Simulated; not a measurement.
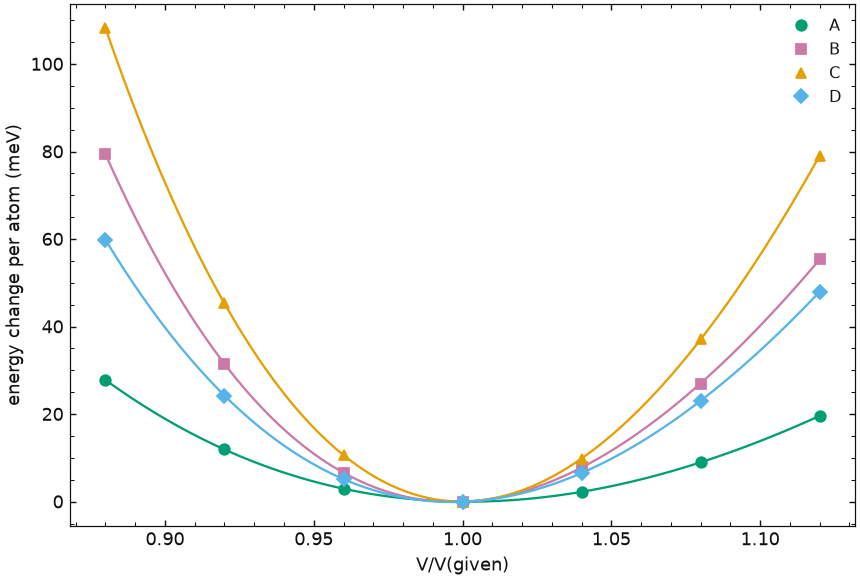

The plot gives the computed energy change per atom against V/V(given), with one curve for each element, for As, Ba, Lu and Zr (all in space group Fm-3m (No. 225)). The labels are replaced by letters.

Method: plane-wave DFT, scalar-relativistic PAW made under PBE with cores redone for the functional, no dispersion; the given relaxed cell is scaled uniformly, energy at zero smearing counts from the unscaled cell, pressure at the given Fermi-Dirac smearing is positive in compression. Level: revPBE, no spin polarisation.

- wave cutoff: 420 eV
- smearing width: 0.1 eV

Which letter stands for which compound?

A: Ba; B: As; C: Zr; D: Lu.

Run times: 28 timed runs behind this (revPBE equation of state) needed 0.71 to 3.8 s of wall time each (median 1.3 s), on 2 threads (processor not recorded). The program was a development build.
